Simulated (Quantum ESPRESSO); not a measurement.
## Energy of BAs along an even scaling of the cell

System: BAs (2 atoms in the cell).
Method: Kohn-Sham DFT of a periodic cell, PBE, SSSP 1.3 efficiency PBE, no spin polarisation (Quantum ESPRESSO 7.5).

The 7 runs differ only in the geometry, by an even scaling of the cell at fixed fractional positions. The structure was built on a prototype by a generator; it need not be a known phase.

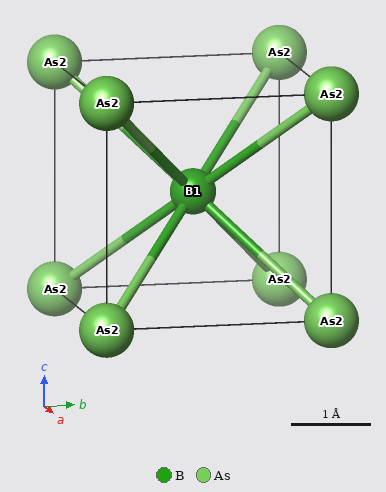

Figure 1. The structure of run 4 (ball-and-stick view of the cell of the calculation, seen slightly off an axis; atoms are numbered from 1 in the order of the input).

**Input of run 4**
```
&CONTROL
  calculation = 'scf'
  prefix = 'pwscf'
  outdir = './tmp'
  pseudo_dir = './pseudo'
  tprnfor = .true.
  tstress = .true.
  disk_io = 'nowf'
/
&SYSTEM
  ibrav = 0
  nat = 2
  ntyp = 2
  ecutwfc = 55
  ecutrho = 440
  nbnd = 9
  occupations = 'smearing'
  smearing = 'fd'
  degauss = 0.00367493
/
&ELECTRONS
  conv_thr = 4d-10
  electron_maxstep = 120
  mixing_beta = 0.5
/
ATOMIC_SPECIES
B     10.8100 b_pbe_v1.4.uspp.F.UPF
As    74.9216 As.pbe-n-rrkjus_psl.0.2.UPF
CELL_PARAMETERS angstrom
   2.9343700000    0.0000000000    0.0000000000
   0.0000000000    2.9343700000    0.0000000000
   0.0000000000    0.0000000000    2.9343700000
ATOMIC_POSITIONS crystal
B      0.5000000000    0.5000000000    0.5000000000
As     0.0000000000    0.0000000000    0.0000000000
K_POINTS automatic
9 9 9 0 0 0
```

Command:
```bash
OMP_NUM_THREADS=1 pw.x -in pw.in > pw.out
```

Run 6 differs from it as follows:
```diff
-   2.9343700000    0.0000000000    0.0000000000
-   0.0000000000    2.9343700000    0.0000000000
-   0.0000000000    0.0000000000    2.9343700000
+   2.9729845598    0.0000000000    0.0000000000
+   0.0000000000    2.9729845598    0.0000000000
+   0.0000000000    0.0000000000    2.9729845598
```

**Results, with one run withheld**

```csv
run,volume per atom (Å³),"free energy per atom, from the lowest run given (meV)",pressure (GPa)
1,11.875,19.82,8.08
2,12.128,9.24,5.28
3,12.381,2.81,2.82
4,12.633,0.00,0.67
5,12.886,0.46,−1.31
6,13.139,?,?
7,13.391,10.02,−4.73
```

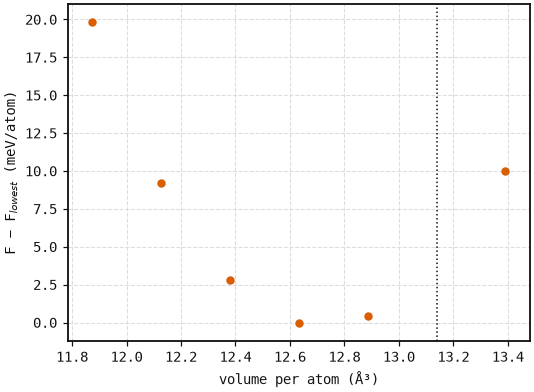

Figure 2. Free energy per atom of the runs given; the dotted line marks run 6.

Estimate the energy of run 6 from the others.

A cubic polynomial in V^(−2/3) (the Birch–Murnaghan form), fitted to the 6 runs given, misses them by at most 0.02 meV per atom. With x = V^(−2/3) − 0.18534 Å⁻², it reads F = 0.6942 + 979.9 x + 2.6963e+05 x² + 2.2408e+05 x³ (meV per atom). At run 6 it gives 3.92 meV per atom, and the run itself gives 3.89. The slope of the fit gives a pressure −dF/dV of −3.06 GPa there, and the run prints −3.10 GPa. The fit has its minimum at 12.720 Å³ per atom, where V d²F/dV² gives 101 GPa: the bulk modulus at this level, since symmetry fixes the shape and the positions.

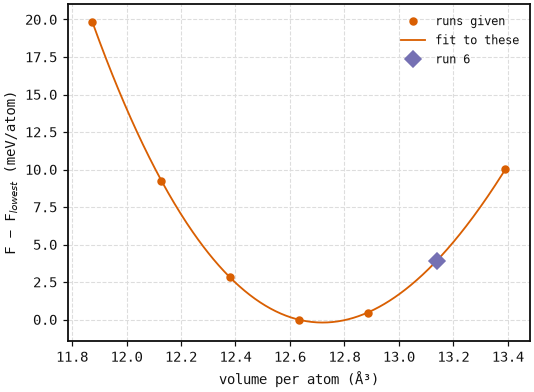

Figure 3. The fit and the withheld run.

**Some lines of the output (run 6)**
```
[...]
     unit-cell volume          =     177.3269 (a.u.)^3
     number of k points=    35  Fermi-Dirac smearing, width (Ry)=  0.0037
     total energy              =     -24.35946094 Ry
     total energy              =     -24.36775072 Ry
     total energy              =     -24.36831100 Ry
     total energy              =     -24.36832787 Ry
     total energy              =     -24.36832907 Ry
     total energy              =     -24.36832912 Ry
     total energy              =     -24.36832913 Ry
     the Fermi energy is     9.2618 ev
!    total energy              =     -24.36832913 Ry
     The total energy is F=E-TS. E is the sum of the following terms:
     Computing stress (Cartesian axis) and pressure
          total   stress  (Ry/bohr**3)                   (kbar)     P=      -31.04
```

Timing: 6 timed runs behind this (PBE single point; inputs of 2 atoms) took 4 to 5.7 s of wall time each (median 5.6 s), on one thread of Arm Neoverse V1. The hosts were shared with other jobs, which can slow a run.
